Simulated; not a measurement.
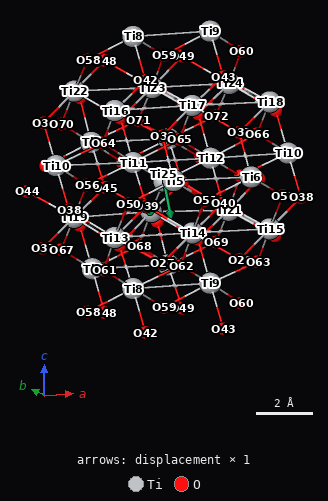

A relaxation of a defect cell of composition Ti$_{25}$O$_{47}$ (cell charge +2). The starting structure is drawn; green arrows show the displacements, at their true length.

A ball-and-stick model of the atoms within 5.8 Å of the atom that moves most (axes of the cell of the calculation, reduced to other axes (origin shifted)), seen slightly off an axis. Lengths and directions refer to the drawn axes.

These are results of DFT, PBEsol, PAW, plane waves, not measurements. (plane-wave cutoff 420 eV; k-point mesh 1 × 1 × 1; mesh shifted by (0.25, 0.25, 0.25); collinear spin; atoms relaxed in a fixed cell; force threshold 0.03 eV/Å; at most 80 steps)

Q: Which element moves most?

A: Titanium: up to 1.57 Å, against 0.32 Å for oxygen.

Q: What did the optimiser do to the structure, and how much energy did it gain?

A: The atom that moves furthest is a Ti atom (1.57 Å along [0 −2 −3]). By element the largest moves are Ti 1.57 Å, O 0.32 Å. The cell stays as it was. Some distances before and after: O–Ti 3.336 → 1.907 Å, Ti–Ti 4.088 → 2.929 Å, Ti–Ti 4.038 → 2.918 Å, Ti–Ti 1.936 → 2.941 Å. New near contacts form, among them: O–Ti (2.74 → 2.00 Å), O–Ti (2.75 → 2.02 Å), O–Ti (2.76 → 2.02 Å), O–Ti (2.83 → 2.00 Å). Bond angles that change, for instance: Ti–Ti–Ti 130.7° → 94.0°, Ti–Ti–Ti 98.5° → 65.6°, Ti–O–Ti 98.8° → 115.8°. Over 14 geometry steps the energy falls by 13.624 eV per cell of the calculation. The largest force component goes from 7.6 to 0.0098 eV/Å. Cost: 42 s on 1 × NVIDIA GB300 Max-Q with 8 threads of Arm Neoverse-V2, peak memory 2 GiB.

Limits of the set-up: the cell is charged, on a uniform background, and energies carry no finite-size correction.
